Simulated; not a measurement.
**Two runs on Si**

System: Si (1 atom in the cell).
Method of the first run: DFT, PBE, all-electron PAW with datasets made for the crystal, scalar-relativistic, no spin polarisation.

Its volume is 0.45 times that of the source entry. Text and figures count atoms from 1; the logs count them from 0 in places.

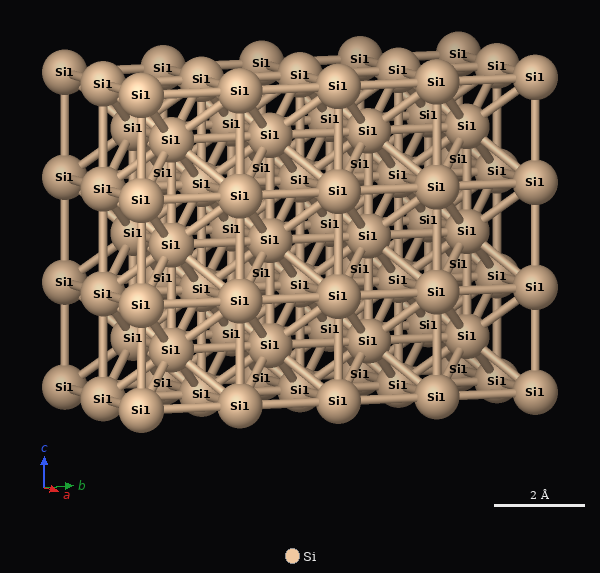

Figure 1. The structure (ball-and-stick view of the cell 2 times as large as that of the calculation, set on its symmetry axes, repeated 2 × 4 × 3, seen slightly off an axis; atoms are numbered from 1 in the order of the input).

Input file, the first run:
```yaml
crystal:
  lattice:
    - [-1.1810192421, 1.1810192421, 1.1810192421]
    - [1.1810192421, -1.1810192421, 1.1810192421]
    - [1.1810192421, 1.1810192421, -1.1810192421]
  atoms:
    - { symbol: Si, position: [0.0, 0.0, 0.0] }
kpoints:
  mp_grid: { grid: [17, 17, 17] }
scf:
  occupations: { method: fermi_dirac, width: 0.05 }
hamiltonian:
  xc: pbe
  pseudopotentials: { kind: all_electron, datasets: crystal }
output:
  forces: true
  stress: true
  eigenvalues: true
```

Launched with:
```bash
dft run input.yaml --threads 1 --pin off --max-ram 2048MiB --backend cpu --events-out ev --progress --plain --runs-dir out
```

Hardware: 1 thread of Intel Xeon (Granite Rapids), 64 GiB of memory available, shared host.

Output, shortened to warnings, some set-up lines, iterations and results (the first run):
```
Basis set: ecut = 360 eV, 87 PW (Γ), exchange–correlation on 30×30×30 points (8 copies of the dense FFT grid, shifted against one another)
Symmetry: 48 space group operations
k-points: 165 of 4913
Initial density: superposition of atomic densities (neutral atoms: chi_scale 0, normalization atom)
[...]
SCF iter   1: F=—  HF=-7886.773078 eV  |F-HF|=—  |Δ(HF+E_count)|=         —  Δρ=5.05e-2  dr2=9.93e-2  ethr=2.31e-3  ⟨swp⟩=3.2  Hψ=7189  notcnv=0
SCF iter   2: F=—  HF=-7886.814593 eV  |F-HF|=—  |Δ(HF+E_count)|=   4.15e-2  Δρ=2.61e-2  dr2=2.67e-2  ethr=2.31e-3  ⟨swp⟩=2.3  Hψ=2356  notcnv=0  defer=6
SCF iter   3: F=—  HF=-7886.804562 eV  |F-HF|=—  |Δ(HF+E_count)|=   1.00e-2  Δρ=2.40e-3  dr2=2.14e-4  ethr=5.47e-6  ⟨swp⟩=2.1  Hψ=4796  notcnv=0  defer=2
SCF iter   4: F=—  HF=-7886.804214 eV  |F-HF|=—  |Δ(HF+E_count)|=   3.48e-4  Δρ=9.57e-4  dr2=3.43e-5  ethr=5.34e-6  ⟨swp⟩=2.0  Hψ=1503  notcnv=0  defer=1
SCF iter   5: F=—  HF=-7886.804153 eV  |F-HF|=—  |Δ(HF+E_count)|=   6.10e-5  Δρ=9.74e-6  dr2=3.14e-9  ethr=8.57e-7  ⟨swp⟩=2.0  Hψ=2326  notcnv=0  defer=1
SCF iter   6: F=-7886.804153 eV  HF=-7886.804153 eV  |F-HF|=6.37e-12  |Δ(HF+E_count)|=   1.57e-8  Δρ=9.38e-7  dr2=2.23e-11  ethr=7.84e-11  ⟨swp⟩=3.0  Hψ=1781  notcnv=0  …
SCF 1 converged in 6 iterations: F = -7886.804152 eV  dr2 = 2.23e-11
  Residual-converged pass: ⟨swp⟩=1.8  Hψ=1402  notcnv=0  max |occ|·‖R‖ = 3.7e-6 eV (tolerance 3.7e-6 eV)  dr2=2.27e-11  dr2_onsite=5.68e-10  max |Δocc| = 1.2e-11
SCF converged after 6 iterations
Free energy (F): -7886.804152 eV
Harris-Foulkes:  -7886.804152 eV  (|F-HF|=6.37e-12)
Internal energy: -7886.801533 eV  (E = F + TS)
E sigma→0 (E₀):  -7886.802843 eV
Entropy (-TS):   -0.002619 eV (-2.619 meV/atom)
Past the cutoff: the bands carry plane waves up to 1.75 times it, of which those up to 1.5 times it add -0.000062 eV an atom, each by itself; the spheres take 0.000049 eV an atom off the energy for waves past 1.75 times it
By the cutoff:   a pressure is off by up to 0.011 GPa (1.2 times the spheres' own share and the shells' term, over an atom's volume, and 0.004 GPa: a bound that held against runs at twice the plane waves)
Past the cutoffs: a stress includes 0.0075 GPa for waves and charges beyond them, in addition to the slope of what the spheres take
In the spheres:  the bands' charges fall short by 7.0e-8 e at most (sound up to 1e-3), those of shells solved beside the bands by 5.8e-8 e (sound up to 5e-4)
Fermi energy:    29.107448 eV
--- Per-component energies (eV) ---
  E_band       = 78.597486
  E_kinetic    = 67.601831
  E_local      = -600.461850  (includes V_loc(G=0)·N_el)
  E_nonlocal   = 18.256517
  E_hartree    = 327.996826
  E_xc         = -50.186434
  E_vxc        = -62.828830  (∫ρ·V_xc dr)
  E_paw        = -9451.302587  (= ΣΔE_a)
  E_vpaw       = -3398.634219  (= ΣTr[D̂ρ^β])
  E_ewald      = -1597.376322
  E_smearing   = -0.002619  (= −TS)
  E_closure    = 3398.670486  (closes the sum)
  Σ components = -7886.804152   (vs F -7886.804152, Δ=0.00e0)
  The terms above E_closure are by the made datasets' own strengths, without shells solved beside the bands.
--- Forces (eV/Å), atoms counted from 1 ---
  atom   1  Si     0.00000000     0.00000000     0.00000000
  max |Σ_I F_I| component: 2.26e-32 eV/Å
--- Stress (GPa, compression-positive) ---
      390.061115       0.000000      -0.000000
        0.000000     390.061115      -0.000000
        0.000000      -0.000000     390.061115
  P = ⅓ Tr σ = 390.0611 GPa (3900.611 kbar)
  It holds what live shells' own plane waves past their cutoff add
```

For the second run the input was changed thus:
```diff
-  mp_grid: { grid: [17, 17, 17] }
+  mp_grid: { grid: [21, 21, 21] }
-  occupations: { method: fermi_dirac, width: 0.05 }
+  occupations: { method: tetrahedron }
+  mixing: { algorithm: msr1, beta: 0.9, ndim: 2 }
```

What does this change do to the results?

The energy of the second run (smearing taken to zero) is 1.0 meV per atom lower, the joint effect of these numerical settings, which can't be told apart here. The pressure goes from 390.06 to 388.44 GPa. The number of SCF iterations is the same. The irreducible k-points go from 165 to 286. On the same kind of shared host the second run took about 1.6 times as long.

Output, shortened to warnings, some set-up lines, iterations and results (the second run):
```
Warning: output.forces, output.stress, relax.cell or npt_langevin: where a Kohn–Sham band that disperses or a degenerate level is filled in part under the method tetrahedron, the forces or the stress that this run publishes need not agree with its energy (scf.occupations.method in the input reference, under Limitations); prefer a smearing scheme for the forces or the stress
Basis set: ecut = 360 eV, 87 PW (Γ), exchange–correlation on 30×30×30 points (8 copies of the dense FFT grid, shifted against one another)
Symmetry: 48 space group operations
k-points: 286 of 9261
Initial density: superposition of atomic densities (neutral atoms: chi_scale 0, normalization atom)
[...]
SCF iter   1: F=—  HF=-7886.772155 eV  |F-HF|=—  |Δ(HF+E_count)|=         —  Δρ=5.07e-2  dr2=1.01e-1  ethr=2.35e-3  ⟨swp⟩=2.8  Hψ=12547  notcnv=0
SCF iter   2: F=—  HF=-7886.808507 eV  |F-HF|=—  |Δ(HF+E_count)|=   3.64e-2  Δρ=7.39e-3  dr2=1.90e-3  ethr=4.84e-5  ⟨swp⟩=2.1  Hψ=10666  notcnv=0  defer=2
SCF iter   3: F=—  HF=-7886.803791 eV  |F-HF|=—  |Δ(HF+E_count)|=   4.72e-3  Δρ=1.26e-3  dr2=5.62e-5  ethr=4.76e-5  ⟨swp⟩=2.0  Hψ=4580  notcnv=0  defer=1
SCF iter   4: F=—  HF=-7886.803806 eV  |F-HF|=—  |Δ(HF+E_count)|=   1.49e-5  Δρ=1.82e-4  dr2=4.03e-7  ethr=1.41e-6  ⟨swp⟩=2.1  Hψ=6028  notcnv=0
SCF iter   5: F=—  HF=-7886.803806 eV  |F-HF|=—  |Δ(HF+E_count)|=   2.02e-7  Δρ=1.38e-5  dr2=4.98e-9  ethr=1.01e-8  ⟨swp⟩=2.2  Hψ=4654  notcnv=0  defer=5
SCF iter   6: F=-7886.803806 eV  HF=-7886.803806 eV  |F-HF|=9.09e-12  |Δ(HF+E_count)|=   9.10e-8  Δρ=3.21e-6  dr2=9.99e-11  ethr=1.24e-10  ⟨swp⟩=3.0  Hψ=5383  notcnv=0  …
SCF 1 converged in 6 iterations: F = -7886.803805 eV  dr2 = 9.99e-11
  Residual-converged pass: ⟨swp⟩=1.8  Hψ=3249  notcnv=0  max |occ|·‖R‖ = 3.5e-6 eV (tolerance 3.7e-6 eV)  dr2=1.01e-10  dr2_onsite=3.66e-10  max |Δocc| = 4.1e-11
SCF converged after 6 iterations
Stability not checked: this state was not tested for a lower state beside it, because cold or Methfessel-Paxton smearing, or corrected tetrahedra, fill the levels in a way that the test cannot read (fill_not_monotonic; see scf.lower_state_search)
Free energy (F): -7886.803805 eV
Harris-Foulkes:  -7886.803805 eV  (|F-HF|=9.09e-12)
Internal energy: -7886.803796 eV  (E = F + TS)
E sigma→0 (E₀):  -7886.803805 eV
Entropy (-TS):   -0.000009 eV (-0.009 meV/atom)
Past the cutoff: the bands carry plane waves up to 1.75 times it, of which those up to 1.5 times it add -0.000062 eV an atom, each by itself; the spheres take 0.000049 eV an atom off the energy for waves past 1.75 times it
By the cutoff:   a pressure is off by up to 0.011 GPa (1.2 times the spheres' own share and the shells' term, over an atom's volume, and 0.004 GPa: a bound that held against runs at twice the plane waves)
Past the cutoffs: a stress includes 0.0075 GPa for waves and charges beyond them, in addition to the slope of what the spheres take
In the spheres:  the bands' charges fall short by 1.1e-7 e at most (sound up to 1e-3), those of shells solved beside the bands by 5.8e-8 e (sound up to 5e-4)
Fermi energy:    29.097770 eV
--- Per-component energies (eV) ---
  E_band       = 78.595719
  E_kinetic    = 67.616496
  E_local      = -600.406736  (includes V_loc(G=0)·N_el)
  E_nonlocal   = 18.205111
  E_hartree    = 327.960051
  E_xc         = -50.173675
  E_vxc        = -62.813030  (∫ρ·V_xc dr)
  E_paw        = -9451.227035  (= ΣΔE_a)
  E_vpaw       = -3398.524288  (= ΣTr[D̂ρ^β])
  E_ewald      = -1597.376322
  E_smearing   = -0.000009  (= −TS)
  E_closure    = 3398.598314  (closes the sum)
  Σ components = -7886.803805   (vs F -7886.803805, Δ=0.00e0)
  The terms above E_closure are by the made datasets' own strengths, without shells solved beside the bands.
--- Forces (eV/Å), atoms counted from 1 ---
  atom   1  Si    -0.00000000     0.00000000     0.00000000
  max |Σ_I F_I| component: 8.22e-32 eV/Å
--- Stress (GPa, compression-positive) ---
      388.444408       0.000000       0.000000
        0.000000     388.444408      -0.000000
        0.000000      -0.000000     388.444408
  P = ⅓ Tr σ = 388.4444 GPa (3884.444 kbar)
  It holds what live shells' own plane waves past their cutoff add
  guard bands above this table: 0 of the run's 6 bands, where the rule asks 2: the bands that hold charge and the lowest empty level above them stay in the table. A level can be missing at the table's top as with no guard band: raise scf.n_extra_bands
```

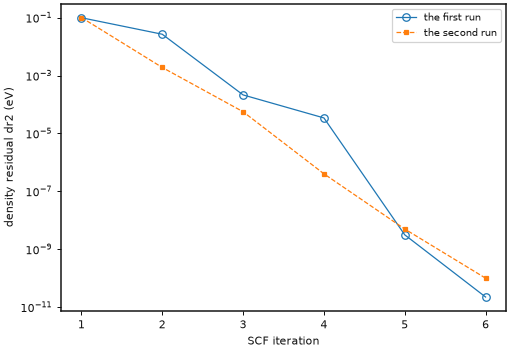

Figure 2. Convergence of the two runs: density residual dr2 against the SCF iteration. The first run takes 6 iterations in all, and the second run takes 6.

The two runs side by side:

```csv
quantity,the first run,the second run
outcome,converged,converged
free energy per atom (eV),−7886.8042,−7886.8038
"energy per atom, smearing taken to zero (eV)",−7886.8028,−7886.8038
pressure (GPa),390.06,388.44
largest force (eV/Å),0.000,0.000
SCF iterations,6,6
irreducible k-points,165,286
plane waves at Γ,87,87
wall time (shared host),2.7 s,4.4 s
```

For the first run: Warnings: some printed levels are not accurate. The cell is under a pressure of 390 GPa at this level, so it is not at its equilibrium volume. For the second run: Warnings: some printed levels are not accurate; forces and stress from tetrahedron occupations may miss the slope of the energy. The cell is under a pressure of 388 GPa at this level, so it is not at its equilibrium volume.
